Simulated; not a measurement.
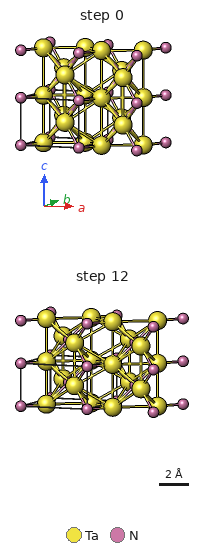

The structure of solid Ta₂N (built on the marcasite_58 type) (coarse preliminary run) before (top) and after (bottom) a relaxation, at one scale.

Style: ball-and-stick. Shown: the cell of the calculation, repeated 2 × 1 × 2 with one cell outlined, slightly off an axis.

Case: marcasite type (Pnnm, No. 58).

Method: DFT PBE, scalar-relativistic, plane waves, PAW.

Input file:
```yaml
crystal:
  lattice:
    - [4.3494416626, 0.0, 0.0]
    - [0.0, 5.3084599836, 0.0]
    - [0.0, 0.0, 3.313897594]
  atoms:
    - { symbol: Ta, position: [0.2004, 0.3787, 0.0] }
    - { symbol: Ta, position: [0.7996, 0.6213, 0.0] }
    - { symbol: Ta, position: [0.7004, 0.1213, 0.5] }
    - { symbol: Ta, position: [0.2996, 0.8787, 0.5] }
    - { symbol: "N", position: [0.0, 0.0, 0.0] }
    - { symbol: "N", position: [0.5, 0.5, 0.5] }
basis:
  ecutwfc: 420
kpoints:
  mp_grid: { grid: [4, 4, 6] }
hamiltonian:
  xc: pbe
scf:
  occupations: { method: gaussian, width: 0.1 }
  lower_state_search: "off"
output:
  forces: true
  stress: true
  eigenvalues: true
relax:
  adjacent_minimum: "off"
  f_tol: 0.04
  max_steps: 70
  cell: { stress_tol: 0.4 }
```

Run as
```bash
dft run input.yaml --threads 1 --pin off --max-ram 2560MiB --backend cpu --events-out ev --progress --plain --runs-dir out
```

**Describe what moved and what it gained.**

After 8 accepted moves (12 points after the start) the energy has fallen by 6.393 eV per cell of the calculation. Largest force component: 8 eV/Å at the start, 0.0087 eV/Å at the end. Pressure: 30.75 GPa at the start and −0.10 GPa at the end. The line search rejected the trial steps at points 6, 10 of the run, counted from 0. At 2 points the geometry stayed and the basis and grid were re-selected for the new cell (energy shift of 47.6 meV per cell of the calculation at most each time). The largest moves relative to the cell, 0.31 Å, are those of Ta1, Ta2, Ta3 and Ta4. Ta4 goes roughly along [−1 −1 0]. N stays in place. The drawn cell changes as follows: a 4.349 → 4.972 Å (+14.3 %), b 5.308 → 5.429 Å (+2.3 %), c 3.314 → 2.989 Å (−9.8 %); the volume changes by +5.4 %. Near-neighbour distances that change, for instance: Ta1–Ta2 2.167 → 2.969 Å, Ta1–Ta1 3.314 → 2.989 Å, Ta1–Ta2 (another image) 2.907 → 3.187 Å, Ta1–Ta4 3.159 → 3.102 Å. Bond angles that change, for instance: Ta3–N5–Ta3 97.5° → 86.3°, Ta3–N5–Ta4 82.5° → 93.7°. The space group stays Pnnm (No. 58).

Timing: the PBE cell relaxation behind this (6 atoms in its input) took 36 s (wall time) on one thread of Intel Xeon 6975P-C (Granite Rapids), with a peak memory of 0.47 GiB. The host was shared, and the program was a development build.
